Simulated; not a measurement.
# How much does As in Ru(0001), 2x2 scatter?, part 2 of 3

How strong a scatterer is As in Ru(0001), 2x2, and does relaxation matter?

unnamed code; plane-wave DFT, PBE, PAW files; ballistic transport by layer matching (Landauer), zero bias; PAW set soft_1 (the session's first sound run).

So far, resistivity per at.% scaled from this dense plane, with the factor 3/4 for isotropic scattering (µΩ cm): step 3 (resistance at ideal sites) 5.94.

## (4) Relaxing the neighbours

The neighbours of the defect are let go while the lead's layers stay on their sites, since a lead must repeat to 0.01 Å.

This step: plane-wave DFT, PBE, PAW files; relaxation with the lead's layers held; PAW set soft_1.

File input.yaml:

```yaml
crystal:
  lattice:
    - [5.4116, 0.0, 0.0]
    - [-2.7058, 4.6865830751, 0.0]
    - [0.0, 0.0, 34.2552]
  atoms:
    - { symbol: Ru, position: [0.1666666667, 0.3333333333, 0.03125] }
    - { symbol: Ru, position: [0.1666666667, 0.8333333333, 0.03125] }
    - { symbol: Ru, position: [0.6666666667, 0.3333333333, 0.03125] }
    - { symbol: Ru, position: [0.6666666667, 0.8333333333, 0.03125] }
    - { symbol: Ru, position: [0.3333333333, 0.1666666667, 0.09375] }
    - { symbol: Ru, position: [0.3333333333, 0.6666666667, 0.09375] }
    - { symbol: Ru, position: [0.8333333333, 0.1666666667, 0.09375] }
    - { symbol: Ru, position: [0.8333333333, 0.6666666667, 0.09375] }
    - { symbol: Ru, position: [0.1666666667, 0.3333333333, 0.15625] }
    - { symbol: Ru, position: [0.1666666667, 0.8333333333, 0.15625] }
    - { symbol: Ru, position: [0.6666666667, 0.3333333333, 0.15625] }
    - { symbol: Ru, position: [0.6666666667, 0.8333333333, 0.15625] }
    - { symbol: Ru, position: [0.3333333333, 0.1666666667, 0.21875] }
    - { symbol: Ru, position: [0.3333333333, 0.6666666667, 0.21875] }
    - { symbol: Ru, position: [0.8333333333, 0.1666666667, 0.21875] }
    - { symbol: Ru, position: [0.8333333333, 0.6666666667, 0.21875] }
    - { symbol: Ru, position: [0.1666666667, 0.3333333333, 0.28125] }
    - { symbol: Ru, position: [0.1666666667, 0.8333333333, 0.28125] }
    - { symbol: Ru, position: [0.6666666667, 0.3333333333, 0.28125] }
    - { symbol: Ru, position: [0.6666666667, 0.8333333333, 0.28125] }
    - { symbol: Ru, position: [0.3333333333, 0.1666666667, 0.34375] }
    - { symbol: Ru, position: [0.3333333333, 0.6666666667, 0.34375] }
    - { symbol: Ru, position: [0.8333333333, 0.1666666667, 0.34375] }
    - { symbol: Ru, position: [0.8333333333, 0.6666666667, 0.34375] }
    - { symbol: Ru, position: [0.1666666667, 0.3333333333, 0.40625] }
    - { symbol: Ru, position: [0.1666666667, 0.8333333333, 0.40625] }
    - { symbol: Ru, position: [0.6666666667, 0.3333333333, 0.40625] }
    - { symbol: Ru, position: [0.6666666667, 0.8333333333, 0.40625] }
    - { symbol: Ru, position: [0.3333333333, 0.1666666667, 0.46875] }
    - { symbol: Ru, position: [0.3333333333, 0.6666666667, 0.46875] }
    - { symbol: Ru, position: [0.8333333333, 0.1666666667, 0.46875] }
    - { symbol: Ru, position: [0.8333333333, 0.6666666667, 0.46875] }
    - { symbol: As, position: [0.1666666667, 0.3333333333, 0.53125] }
    - { symbol: Ru, position: [0.1666666667, 0.8333333333, 0.53125] }
    - { symbol: Ru, position: [0.6666666667, 0.3333333333, 0.53125] }
    - { symbol: Ru, position: [0.6666666667, 0.8333333333, 0.53125] }
    - { symbol: Ru, position: [0.3333333333, 0.1666666667, 0.59375] }
    - { symbol: Ru, position: [0.3333333333, 0.6666666667, 0.59375] }
    - { symbol: Ru, position: [0.8333333333, 0.1666666667, 0.59375] }
    - { symbol: Ru, position: [0.8333333333, 0.6666666667, 0.59375] }
    - { symbol: Ru, position: [0.1666666667, 0.3333333333, 0.65625] }
    - { symbol: Ru, position: [0.1666666667, 0.8333333333, 0.65625] }
    - { symbol: Ru, position: [0.6666666667, 0.3333333333, 0.65625] }
    - { symbol: Ru, position: [0.6666666667, 0.8333333333, 0.65625] }
    - { symbol: Ru, position: [0.3333333333, 0.1666666667, 0.71875] }
    - { symbol: Ru, position: [0.3333333333, 0.6666666667, 0.71875] }
    - { symbol: Ru, position: [0.8333333333, 0.1666666667, 0.71875] }
    - { symbol: Ru, position: [0.8333333333, 0.6666666667, 0.71875] }
    - { symbol: Ru, position: [0.1666666667, 0.3333333333, 0.78125] }
    - { symbol: Ru, position: [0.1666666667, 0.8333333333, 0.78125] }
    - { symbol: Ru, position: [0.6666666667, 0.3333333333, 0.78125] }
    - { symbol: Ru, position: [0.6666666667, 0.8333333333, 0.78125] }
    - { symbol: Ru, position: [0.3333333333, 0.1666666667, 0.84375] }
    - { symbol: Ru, position: [0.3333333333, 0.6666666667, 0.84375] }
    - { symbol: Ru, position: [0.8333333333, 0.1666666667, 0.84375] }
    - { symbol: Ru, position: [0.8333333333, 0.6666666667, 0.84375] }
    - { symbol: Ru, position: [0.1666666667, 0.3333333333, 0.90625] }
    - { symbol: Ru, position: [0.1666666667, 0.8333333333, 0.90625] }
    - { symbol: Ru, position: [0.6666666667, 0.3333333333, 0.90625] }
    - { symbol: Ru, position: [0.6666666667, 0.8333333333, 0.90625] }
    - { symbol: Ru, position: [0.3333333333, 0.1666666667, 0.96875] }
    - { symbol: Ru, position: [0.3333333333, 0.6666666667, 0.96875] }
    - { symbol: Ru, position: [0.8333333333, 0.1666666667, 0.96875] }
    - { symbol: Ru, position: [0.8333333333, 0.6666666667, 0.96875] }
kpoints:
  mp_grid: { grid: [5, 5, 1] }
hamiltonian:
  xc: pbe
  pseudopotentials: { kind: paw, paw: { folder: soft_1 } }
scf:
  occupations: { method: fermi_dirac, width: 0.1 }
relax:
  f_tol: 0.03
  max_steps: 40
  constraints:
    - { sites: [0, 1, 2, 3, 4, 5, 6, 7, 8, 9, 10, 11, 12, 13, 14, 15, 16, 17, 18, 19, 44, 45, 46, 47, 48, 49, 50, 51, 52, 53, 54, 55, 56, 57, 58, 59, 60, 61, 62, 63] }
```

Run with:

```
> dft run input.yaml --threads 4 --pin off --max-ram 15360MiB --backend cpu --events-out ev --progress --plain --runs-dir out
```

Numbers of over 12 decimals in the logs are rounded to 6 here.

The log of the run:

```text
Warning: crystal.symmetry: narrowed to the stabiliser of the relax constraints — unitary ops 12 → 6; lowered at sites 20, 21, 22, 23, 44, 45, 46, 47 (the operations that carried what is held of a site onto what its image site leaves free; the constrained walk keeps no symmetry that its constraints do not admit)
[...]
Crystal: 64 atoms, lattice volume = 868.777 Å³
Basis set: ecut = 420 eV, 16909 PW (Γ), exchange–correlation on 80×80×480 points (8 copies of the dense FFT grid, shifted against one another)
Bands: 614, of which v1, the nominal top of the filled ones, is band 512 counted from 1 (511 counted from 0)
Symmetry: 6 space group operations
k-points: 5 of 25 (time reversal used)
[...]
SCF iter   1: F=—  HF=-375254.476961 eV  |F-HF|=—  |Δ(HF+E_count)|=         —  Δρ=1.21e-1  dr2=2.20e2  ethr=3.10e-3  ⟨swp⟩=5.0  Hψ=9838  notcnv=0  defer=2
[...]
SCF iter   9: F=-375215.745071 eV  HF=-375215.745077 eV  |F-HF|=6.13e-6  |Δ(HF+E_count)|=   6.31e-7  Δρ=4.28e-6  dr2=6.20e-6  ethr=2.20e-9  ⟨swp⟩=2.0  Hψ=8259  notcnv=0
SCF 1 converged in 9 iterations: F = -375215.745071 eV  dr2 = 6.20e-6
[...]
relax step   1: F+E_penalty+E_count = -375215.74507085 eV  Δ(F+E_penalty+E_count) = +0.000e0 eV  max|allowed force component| = 5.685e-1 eV/Å  Δτ_max = 0.0000 Å  (9 SCF iters, dr2 threshold 2.25e-5 eV, accepted)
[...]
iter 1 solved again at ethr=7.86e-5 eV; its pass at ethr=3.10e-3 eV (dr2=8.04e-1 eV) is discarded
[...]
SCF iter   6: F=-375215.794940 eV  HF=-375215.794957 eV  |F-HF|=1.70e-5  |Δ(HF+E_count)|=   1.51e-5  Δρ=1.53e-5  dr2=1.78e-5  ethr=1.97e-9  ⟨swp⟩=2.0  Hψ=9027  notcnv=0
SCF 2 converged in 6 iterations: F = -375215.794940 eV  dr2 = 1.78e-5
relax step   2: F+E_penalty+E_count = -375215.79494023 eV  Δ(F+E_penalty+E_count) = -4.987e-2 eV  max|allowed force component| = 1.641e-1 eV/Å  Δτ_max = 0.0390 Å  (6 SCF iters, dr2 threshold 2.02e-5 eV, accepted)
SCF iter   1: F=—  HF=-375215.801428 eV  |F-HF|=—  |Δ(HF+E_count)|=         —  Δρ=9.15e-4  dr2=4.59e-2  ethr=5.90e-5  ⟨swp⟩=2.2  Hψ=5322  notcnv=0  defer=43
[...]
SCF iter   6: F=-375215.801775 eV  HF=-375215.801776 eV  |F-HF|=6.49e-7  |Δ(HF+E_count)|=   1.27e-6  Δρ=3.84e-6  dr2=6.81e-7  ethr=1.65e-10  ⟨swp⟩=2.0  Hψ=9227  notcnv=0
SCF 3 converged in 6 iterations: F = -375215.801775 eV  dr2 = 6.81e-7
relax step   3: F+E_penalty+E_count = -375215.80177543 eV  Δ(F+E_penalty+E_count) = -6.835e-3 eV  max|allowed force component| = 2.020e-2 eV/Å  Δτ_max = 0.0142 Å  (6 SCF iters, dr2 threshold 1.68e-6 eV, accepted)
[...]
SCF iter   6: F=-375215.801776 eV  HF=-375215.801776 eV  |F-HF|=1.16e-10  |Δ(HF+E_count)|=  5.82e-11  Δρ=3.88e-8  dr2=2.34e-11  ethr=1.00e-12  ⟨swp⟩=1.0  Hψ=6117  notcnv=0
SCF 4 converged in 6 iterations: F = -375215.801776 eV  dr2 = 2.34e-11
relax step   4: F+E_penalty+E_count = -375215.80177605 eV  Δ(F+E_penalty+E_count) = -6.196e-7 eV  max|allowed force component| = 2.012e-2 eV/Å  Δτ_max = 0.0000 Å  (6 SCF iters, accepted)
SCF converged after 6 iterations
Free energy (F): -375215.801776 eV
[...]
Internal energy: -375213.709070 eV  (E = F + TS)
E sigma→0 (E₀):  -375214.755423 eV
Entropy (-TS):   -2.092706 eV (-32.699 meV/atom)
Fermi energy:    23.288066 eV
[...]
--- Forces (eV/Å), atoms counted from 1 ---
  atom   1  Ru     0.00000000     0.00000000     0.00219178
  atom   2  Ru     0.00207451     0.00119772    -0.00019705
  atom   3  Ru     0.00000000    -0.00239544    -0.00019705
  atom   4  Ru    -0.00207451     0.00119772    -0.00019705
  atom   5  Ru    -0.00072642     0.00041940    -0.00153095
  atom   6  Ru     0.00000000    -0.00083879    -0.00153095
  atom   7  Ru     0.00072642     0.00041940    -0.00153095
  atom   8  Ru     0.00000000    -0.00000000     0.02889892
  atom   9  Ru     0.00000000     0.00000000     0.05952624
  atom  10  Ru    -0.00342330    -0.00197644    -0.01486041
  atom  11  Ru     0.00000000     0.00395288    -0.01486041
  atom  12  Ru     0.00342330    -0.00197644    -0.01486041
  atom  13  Ru     0.00906901    -0.00523600    -0.04016756
  atom  14  Ru     0.00000000     0.01047199    -0.04016756
  atom  15  Ru    -0.00906901    -0.00523600    -0.04016756
  atom  16  Ru     0.00000000    -0.00000000     0.02687870
  atom  17  Ru     0.00000000     0.00000000     0.10013640
  atom  18  Ru    -0.02747639    -0.01586350    -0.08339903
  atom  19  Ru    -0.00000000     0.03172701    -0.08339903
  atom  20  Ru     0.02747639    -0.01586350    -0.08339903
  atom  21  Ru    -0.00272058     0.00157073    -0.00869382
  atom  22  Ru     0.00000000    -0.00314145    -0.00869382
  atom  23  Ru     0.00272058     0.00157073    -0.00869382
  atom  24  Ru     0.00000000    -0.00000000    -0.00012800
  atom  25  Ru     0.00000000     0.00000000     0.01590156
  atom  26  Ru    -0.00251239    -0.00145053    -0.00475116
  atom  27  Ru     0.00000000     0.00290106    -0.00475116
  atom  28  Ru     0.00251239    -0.00145053    -0.00475116
  atom  29  Ru     0.01015441    -0.00586265    -0.00689552
  atom  30  Ru    -0.00000000     0.01172530    -0.00689552
  atom  31  Ru    -0.01015441    -0.00586265    -0.00689552
  atom  32  Ru     0.00000000    -0.00000000     0.02011940
  atom  33  As     0.00000000    -0.00000000     0.00272987
  atom  34  Ru     0.01055142     0.00609186    -0.00112295
  atom  35  Ru     0.00000000    -0.01218373    -0.00112295
  atom  36  Ru    -0.01055142     0.00609186    -0.00112295
  atom  37  Ru     0.01167748    -0.00674199     0.00479863
  atom  38  Ru     0.00000000     0.01348399     0.00479863
  atom  39  Ru    -0.01167748    -0.00674199     0.00479863
  atom  40  Ru     0.00000000    -0.00000000    -0.01713032
[...]
atom  53  Ru     0.00975625    -0.00563278     0.02916092
  atom  54  Ru     0.00000000     0.01126555     0.02916092
  atom  55  Ru    -0.00975625    -0.00563278     0.02916092
  atom  56  Ru     0.00000000    -0.00000000    -0.02134411
  atom  57  Ru    -0.00000000     0.00000000    -0.05131545
  atom  58  Ru    -0.00346031    -0.00199781     0.00973680
  atom  59  Ru     0.00000000     0.00399562     0.00973680
  atom  60  Ru     0.00346031    -0.00199781     0.00973680
  atom  61  Ru    -0.00096642     0.00055796    -0.00062060
  atom  62  Ru     0.00000000    -0.00111593    -0.00062060
  atom  63  Ru     0.00096642     0.00055796    -0.00062060
  atom  64  Ru     0.00000000    -0.00000000    -0.02100112
  max |Σ_I F_I| component: 6.52e-6 eV/Å
--- Relaxed structure (4 steps of the walk, 4 accepted, 0 SCFs on fresh bases) ---
  F+E_penalty+E_count = -375215.80177605 eV   max|allowed force component| = 2.012e-2 eV/Å
  atoms:
    - { symbol: Ru, position: [0.166667, 0.333333, 0.03125] }
    - { symbol: Ru, position: [0.166667, 0.833333, 0.03125] }
    - { symbol: Ru, position: [0.666667, 0.333333, 0.03125] }
    - { symbol: Ru, position: [0.666667, 0.833333, 0.03125] }
    - { symbol: Ru, position: [0.333333, 0.166667, 0.093750] }
    - { symbol: Ru, position: [0.333333, 0.666667, 0.093750] }
    - { symbol: Ru, position: [0.833333, 0.166667, 0.093750] }
    - { symbol: Ru, position: [0.833333, 0.666667, 0.093750] }
    - { symbol: Ru, position: [0.166667, 0.333333, 0.15625] }
    - { symbol: Ru, position: [0.166667, 0.833333, 0.15625] }
    - { symbol: Ru, position: [0.666667, 0.333333, 0.15625] }
    - { symbol: Ru, position: [0.666667, 0.833333, 0.15625] }
    - { symbol: Ru, position: [0.333333, 0.166667, 0.218750] }
    - { symbol: Ru, position: [0.333333, 0.666667, 0.218750] }
    - { symbol: Ru, position: [0.833333, 0.166667, 0.218750] }
    - { symbol: Ru, position: [0.833333, 0.666667, 0.218750] }
    - { symbol: Ru, position: [0.166667, 0.333333, 0.28125] }
    - { symbol: Ru, position: [0.166667, 0.833333, 0.28125] }
    - { symbol: Ru, position: [0.666667, 0.333333, 0.28125] }
    - { symbol: Ru, position: [0.666667, 0.833333, 0.28125] }
    - { symbol: Ru, position: [0.333088, 0.166912, 0.343490] }
    - { symbol: Ru, position: [0.333088, 0.666176, 0.343490] }
    - { symbol: Ru, position: [0.833824, 0.166912, 0.343490] }
    - { symbol: Ru, position: [0.833333, 0.666667, 0.343996] }
    - { symbol: Ru, position: [0.166667, 0.333333, 0.406262] }
    - { symbol: Ru, position: [0.165958, 0.832979, 0.405849] }
    - { symbol: Ru, position: [0.667021, 0.334042, 0.405849] }
    - { symbol: Ru, position: [0.667021, 0.832979, 0.405849] }
    - { symbol: Ru, position: [0.333638, 0.166362, 0.467883] }
    - { symbol: Ru, position: [0.333638, 0.667276, 0.467883] }
    - { symbol: Ru, position: [0.832724, 0.166362, 0.467883] }
    - { symbol: Ru, position: [0.833333, 0.666667, 0.468313] }
    - { symbol: As, position: [0.166667, 0.333333, 0.531209] }
    - { symbol: Ru, position: [0.161581, 0.830790, 0.531195] }
    - { symbol: Ru, position: [0.669210, 0.338419, 0.531195] }
    - { symbol: Ru, position: [0.669210, 0.830790, 0.531195] }
    - { symbol: Ru, position: [0.333664, 0.166336, 0.594529] }
    - { symbol: Ru, position: [0.333664, 0.667329, 0.594529] }
    - { symbol: Ru, position: [0.832671, 0.166336, 0.594529] }
    - { symbol: Ru, position: [0.833333, 0.666667, 0.594089] }
    - { symbol: Ru, position: [0.166667, 0.333333, 0.656127] }
[...]
- { symbol: Ru, position: [0.333333, 0.166667, 0.84375] }
    - { symbol: Ru, position: [0.333333, 0.666667, 0.84375] }
    - { symbol: Ru, position: [0.833333, 0.166667, 0.84375] }
    - { symbol: Ru, position: [0.833333, 0.666667, 0.84375] }
    - { symbol: Ru, position: [0.166667, 0.333333, 0.906250] }
    - { symbol: Ru, position: [0.166667, 0.833333, 0.906250] }
    - { symbol: Ru, position: [0.666667, 0.333333, 0.906250] }
    - { symbol: Ru, position: [0.666667, 0.833333, 0.906250] }
    - { symbol: Ru, position: [0.333333, 0.166667, 0.96875] }
    - { symbol: Ru, position: [0.333333, 0.666667, 0.96875] }
    - { symbol: Ru, position: [0.833333, 0.166667, 0.96875] }
    - { symbol: Ru, position: [0.833333, 0.666667, 0.96875] }
```

Run time: 3.2 min. Hardware: 4 threads of Intel Xeon Platinum 8488C (Sapphire Rapids), shared host; peak memory 8.3 GiB; 12 min of CPU time.

Step by step:

```
step  energy less that of the first step (eV)  largest force component (eV/Å)
   1                                   0.0000                          0.5685
   2                                  -0.0499                          0.1641
   3                                  -0.0567                          0.0202
   4                                  -0.0567                          0.0201
```

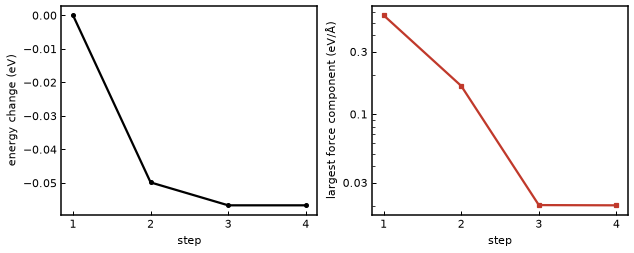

Energy and largest force along the relaxation.

The atoms that moved most (Å):

```
atom      dx      dy      dz  length
Ru30   0.000   0.003  -0.030   0.030
Ru29   0.002  -0.001  -0.030   0.030
Ru31  -0.002  -0.001  -0.030   0.030
Ru38   0.000   0.003   0.027   0.027
Ru37   0.003  -0.002   0.027   0.027
Ru39  -0.003  -0.002   0.027   0.027
Ru35   0.000   0.024  -0.002   0.024
Ru34  -0.021  -0.012  -0.002   0.024
```

This step gave:

```
free energy             : -375215.8018 eV
energy at zero smearing : -375214.7554 eV
```

The largest force component on a free atom ends at 0.020 eV/Å, under the tolerance of 0.03, after 4 steps.

(Part 2 of 3 ends here.)

[Logs are printed without paths, hosts, clocks, repeated set-up lines and the standing remarks that a program may print on its own settings, such as how far it seeks lower states.]

[Hosts, paths, dates, database ids (printed as entryN), source tags and the programs' standing remarks are cut or masked in the printed files.]
